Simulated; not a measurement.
Given this structure, the geometry relaxed with DFT, PBEsol, plane waves (420 eV) with PAW, scalar-relativistic; the starting structure was generated, so it need not be a known form of this composition, written in its standard cell:

```
Fe
1.0
     4.80481    0.00000    0.00000
     0.00000    4.80481    0.00000
     0.00000    0.00000    4.80481
Fe
8
Direct
  0.75000 0.75000 0.75000
  0.00000 0.50000 0.00000
  0.75000 0.25000 0.25000
  0.00000 0.00000 0.50000
  0.25000 0.75000 0.25000
  0.50000 0.50000 0.50000
  0.25000 0.25000 0.75000
  0.50000 0.00000 0.00000
```

**Predict the [211] zone-axis pattern (100 kV, kinematic, B = 0.8 Å²).**

The spots form a rectangular net whose two shortest vectors correspond to d = 2.77 Å and 1.70 Å, 90.0° apart. They are -1 1 1 and 0 -2 2. The pattern has symmetry 2mm. The lattice centring (F) removes all reflections that break h + k = 2n, h + l = 2n; a glide plane extinguishes reflections such as 2 -4 0, 2 0 -4; reflections such as 2 -2 -2 are allowed by the space group but vanish because the atoms sit on special positions.

Strongest reflections with d > 0.80 Å, one of each family (|F|² from tabulated Gaussian fits of the electron scattering factors, times a small damping for the curvature of the Ewald sphere):

```tsv
hkl	d (Å)	I (strongest = 100)
1 -1 -1	2.774	100
0 2 -2	1.699	76
1 1 -3	1.449	26
0 4 -4	0.849	9
3 -3 -3	0.925	7
3 -1 -5	0.812	4
```

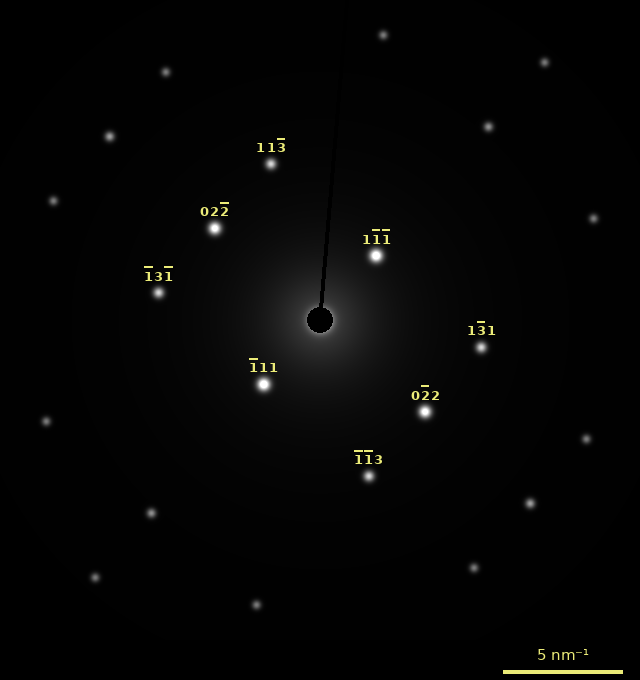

Calculated pattern, seen from the source side with [211] pointing towards the source.

Time and hardware: the PBEsol relaxation behind this (2 atoms in its input) took 19 s (wall time) on 2 threads of Intel Xeon Platinum 8375C (Ice Lake). The host was shared with other jobs. The program was a development build.
